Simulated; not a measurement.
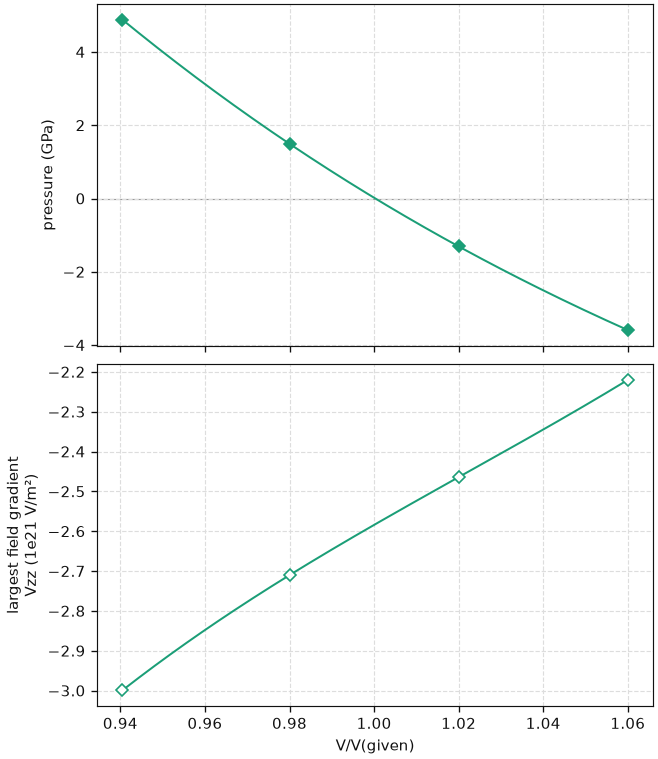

Caption: Pressure and largest field gradient Vzz against V/V(given) for ZrSe₂, space group P-3m1 (No. 164) (cell built by us, not taken from a database).

V(given) is 28.27 Å³/atom.

The pressure falls from 4.882 GPa at V/V(given) 0.941 to −3.590 GPa at 1.060, and changes sign near 1.001. The largest field gradient Vzz rises from −2.999 1e21 V/m² at V/V(given) 0.941 to −2.220 1e21 V/m² at 1.060.

How it was computed, with an electronic-structure code: periodic Kohn-Sham DFT of a crystal at fixed atoms, scaled to the stated factor times the given cell; pressure positive in compression. Level: PBE.

- method: frozen-core PAW
- relativity: scalar
- k mesh: 11×11×6
- occupations: Fermi–Dirac
- smearing width: 0.08 eV
- wave cutoff: 420 eV
- PAW set: soft_2

Cell as given: a = 3.797 Å, b = 3.797 Å, c = 6.793 Å, α = 90.00°, β = 90.00°, γ = 120.00°; 3 atoms.

Limits of the calculation: small gap, it may come from the mesh; the atomic fractions, and in a volume scan the shape, are frozen while scaling, which makes layered, chain and framework solids too stiff.

Cost: 4 timed runs behind this (inputs of 3 atoms) needed 22 to 32 s of wall time each, on one thread of Intel Xeon at 2.5 GHz (Skylake/Cascade Lake). Launch command: `dft run input.yaml --threads 1 --pin off --max-ram 4096MiB --backend cpu --events-out ev --progress --plain --runs-dir out`. The hosts were shared with other jobs. The program was a development build.
